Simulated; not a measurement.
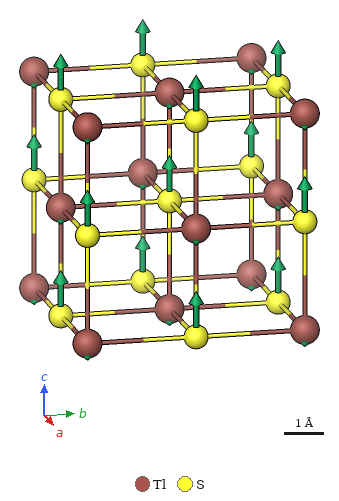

The lowest optical mode of a crystal of TlS (a generated structure), space group Fm-3m (No. 225), at the zone centre. The green arrows are the displacements of the atoms (eigenvector over the root of the mass), of arbitrary overall length and sign. Style: ball-and-stick. Shown: the conventional cell (4 times the calculation's cell), slightly off an axis. Lengths and directions refer to the drawn axes.

All numbers below come from DFT PBE, scalar-relativistic, plane waves, PAW. (plane-wave cutoff 420 eV; k-point mesh 16 × 16 × 16; occupations fermi dirac; smearing width 0.15 eV; no spin polarisation)

The frequencies depend somewhat on the k-mesh and the smearing.

**Is this crystal at a minimum with respect to the drawn distortion?**

Yes: this softest mode has a real frequency, and so have all others here. That speaks for this wave vector alone: the rest of the zone isn't judged here. This is the T₁u mode (triply degenerate; one member of the set is drawn) at 110 cm⁻¹, the only optical level, infrared-active by symmetry. The S sublattice moves against the Tl sublattice, along c; it stretches short S–Tl bonds (2.93 Å); the kinetic energy is shared as S 86 %, Tl 14 %. In this calculation the crystal has no gap, so free carriers would screen its infrared response.

Cost: the PBE phonon run behind this took 63 s of wall time on one thread of Arm Neoverse V1, with a peak memory of 0.9 GiB. Command: `dft run input.yaml --threads 1 --pin off --max-ram 2560MiB --backend cpu --events-out ev --progress --plain --runs-dir out`. The host was shared, and the program was a development build.
